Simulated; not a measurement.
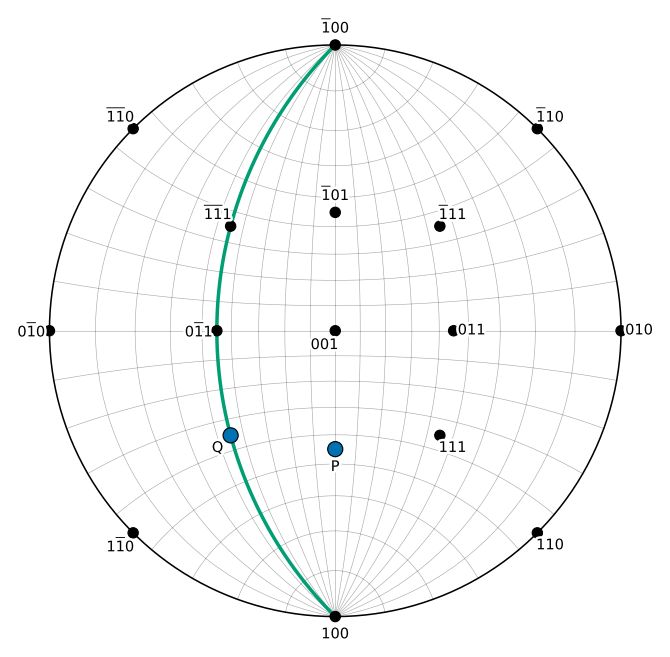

Stereographic projection of plane normals (upper hemisphere) centred on (0 0 1). Crystal: P, the end point of a relaxation with the program, DFT PBE, scalar-relativistic, plane waves, PAW; the starting structure was generated, so it need not be a known form of this composition. All values are computed from the atomic coordinates in the standard setting (tolerance 0.002 Å).

a = 7.534 Å, b = 7.534 Å, c = 7.534 Å, α = 90.00°, β = 90.00°, γ = 90.00°.

Index the poles marked P, Q.

P is (1 0 1), 45.0° from the centre; Q is (1 −1 1), 54.7° from the centre.

Which zone does the coloured great circle trace?

The zone [0 1 1]: its poles satisfy k + l = 0.

What is the angle between the normals of (0 1 0) and (1 1 1), and what are their d_hkl = 1/|g|?

54.7°; d = 7.534 Å and 4.350 Å.

The PBE cell relaxation behind this (8 atoms in its input) needed 20 s (wall time) on one thread of AMD EPYC 7R43 (Zen 3), with a peak memory of 0.67 GiB. The host was shared with other jobs. The program was a development build.
